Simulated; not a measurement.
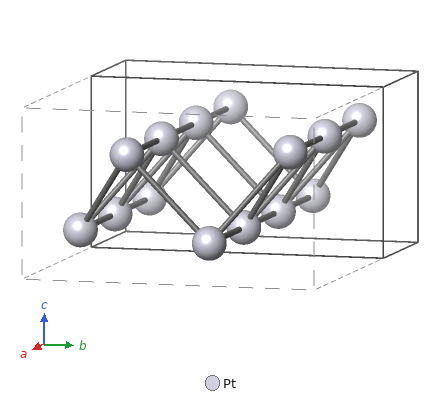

Pt (Cmcm, No. 63): coordinates from a relaxation with DFT, RPBE, plane waves (420 eV) with PAW, scalar-relativistic; the starting structure was generated, so it need not be a known form of this composition.

```
Pt
1.0
     2.74358    0.00000    0.00000
     0.00000    6.60830    0.00000
     0.00000    0.00000    3.75505
Pt
4
Cartesian
  1.3718 0.9312 0.9388
  0.0000 2.3729 2.8163
  0.0000 4.2354 0.9388
  1.3718 5.6770 2.8163
```

What will a dark-field STEM-like image along [001] show? Simulated incoherent Z contrast: every atom adds Z^1.7 spread by a probe of 1.11 Å full width; channelling and multiple scattering are left out. The probe carries 25 % of its weight in a tail 2.5 times as wide. Shot noise was added.

Answer. The columns repeat on a centred rectangular net of 2.74 × 6.61 Å (plane group c2mm). All columns are alike (Pt). The shortest distance between visible columns is 1.86 Å in projection. Along the beam the structure repeats every 3.76 Å (by the cell; the image doesn't show it).

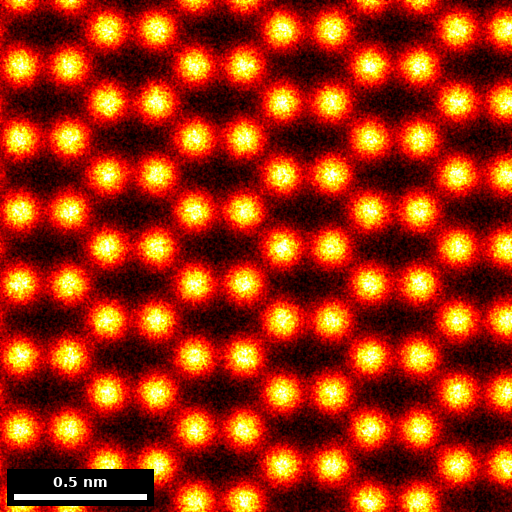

The simulated image.

Time and hardware: the RPBE relaxation behind this (2 atoms in its input) needed 76 s of wall time on 2 threads of AMD EPYC 7R13 (Zen 3). Launch command: `dft run input.yaml --threads 2 --pin off --max-ram 5120MiB --backend cpu --events-out ev --progress --plain --runs-dir out`. The host was shared, so the time is rough. The program was a development build.
